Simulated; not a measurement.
System: a (100) slab cut from LaS (Fm-3m), ended by LaS planes, 8 atoms in the cell.

```xyz
8
Lattice="4.1594 0.0000 0.0000 0.0000 4.1594 0.0000 0.0000 0.0000 23.8235" Properties=species:S:1:pos:R:3 pbc="T T T"
La    0.0000    0.0000    7.6610
S     2.0797    2.0797    7.3996
La    2.0797    2.0797   10.4359
S     0.0000    0.0000   10.4638
La    0.0000    0.0000   13.3875
S     2.0797    2.0797   13.3597
La    2.0797    2.0797   16.1624
S     0.0000    0.0000   16.4239
```

Method: DFT PBE, scalar-relativistic, plane waves, PAW, no spin polarisation, 8×8×1 k mesh, 420 eV cutoff.

What will the band structure look like? The path is X–Γ–M–X.

A metal: 4 bands cross the Fermi level along this path. Bands cross the Fermi level on every line of the path. At X the nearest levels lie 3.81 eV below and 0.61 eV above the Fermi level. 9 bands within 1.5 eV of the Fermi level are narrower than 0.3 eV along the path; they lie between 1.1 and 1.5 eV and signal localised states.

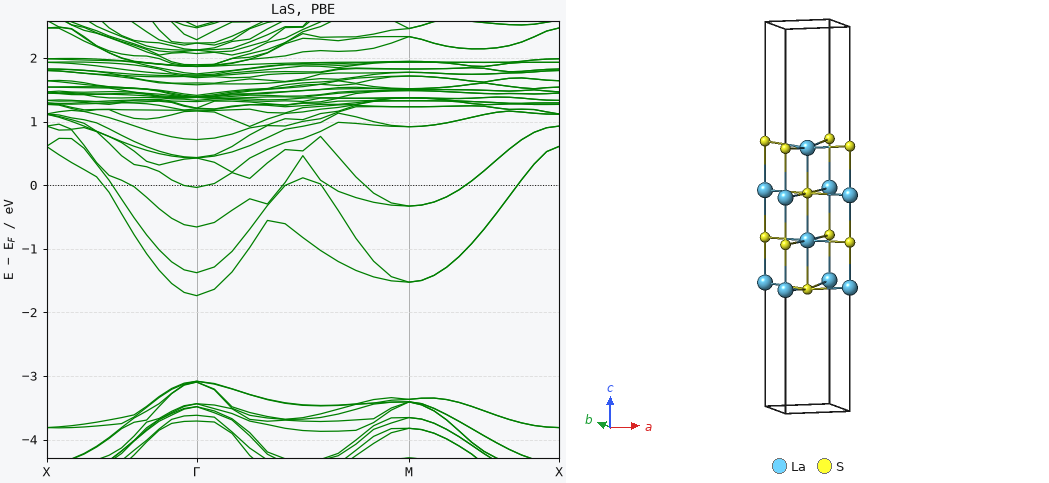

Band structure, beside the structure. Energies are counted from the Fermi level.

The PBE single point behind this (8 atoms in its input) took 1.8 min on 2 threads of Arm Neoverse V1, with a peak memory of 1.1 GiB. Command: `dft run input.yaml --threads 2 --pin off --max-ram 5632MiB --backend cpu --events-out ev --progress --plain --runs-dir out`. The host was shared with other jobs. The program was a development build.
